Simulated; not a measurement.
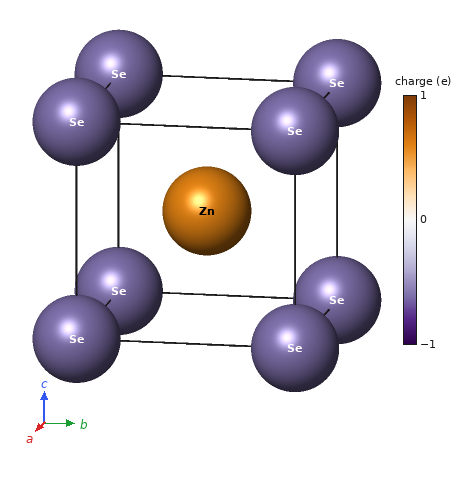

Structure drawing (spheres-only), viewed slightly off an axis. The wireframe shows the simulation cell. The atoms of this ZnSe cell are coloured by their Bader charge.

The numbers come from DFT, PAW plane waves, PBE, using plane waves up to 420 eV, a 9×9×9 mesh of k-points, Fermi-Dirac smearing of 0.1 eV, no spin polarisation.

> Which atoms are positive and which negative?

Most positive: Zn; most negative: Se. Charges: about Zn +0.6 e; Se -0.6 e.

Provenance: a generated cell, made by putting these elements into a known structure type (the compound may or may not exist in this form); not relaxed. An electronic-structure calculation with the program was run on it.

At this level of theory the cell isn't at rest (stretched, at -8 GPa), so its distances can differ from those at equilibrium, the more so the softer the solid.

Cost: the run behind this (2 atoms in its input) took 9.9 s on one thread (processor not recorded). The program was a development build.
